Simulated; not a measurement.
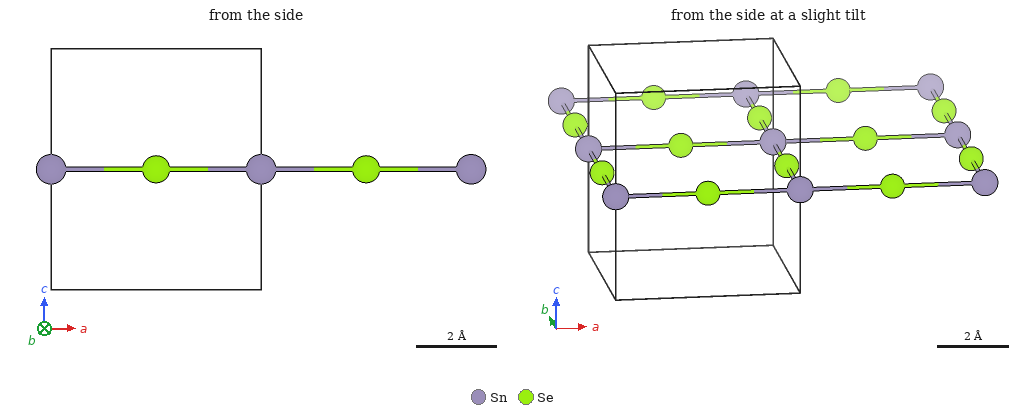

A ball-and-stick picture of a periodic sheet, seen from the side and from the side at a slight tilt. The surface normal points up in side views; the box is the simulation cell. 2×2 cells are drawn in the plane, with atoms at the edges repeated.

The cell holds 1 Sn, 2 Se.

Q: Give the termination of both faces.

A: The top face ends in Se and Sn, the bottom face in Se and Sn. The two faces are alike.

Q: What height do the atoms span?

A: About 0.0 Å from the lowest to the highest atom, with about 6 Å of vacuum to the next image.

Q: Describe the coordination and connectivity.

A: Each Sn atom is coordinated by four Se in a square planar arrangement at about 2.6 Å. Each Se is bonded to two Sn in a linear arrangement at about 2.6 Å. The contacts within bonding distance build SnSe2 layers parallel to the surface.

The structure was taken from a random cell made by a generator, so it need not be a real form of the compound. Relaxation method: DFT PBE, scalar-relativistic, plane waves, PAW.

A run of the PBE cell relaxation behind this (3 atoms in its input) took 60 s (wall time) on one thread of Arm Neoverse V2, with a peak memory of 0.66 GiB. The command was `dft run input.yaml --threads 1 --pin off --max-ram 2560MiB --backend cpu --events-out ev --progress --plain --runs-dir out`. The host was shared, and the program was a development build.
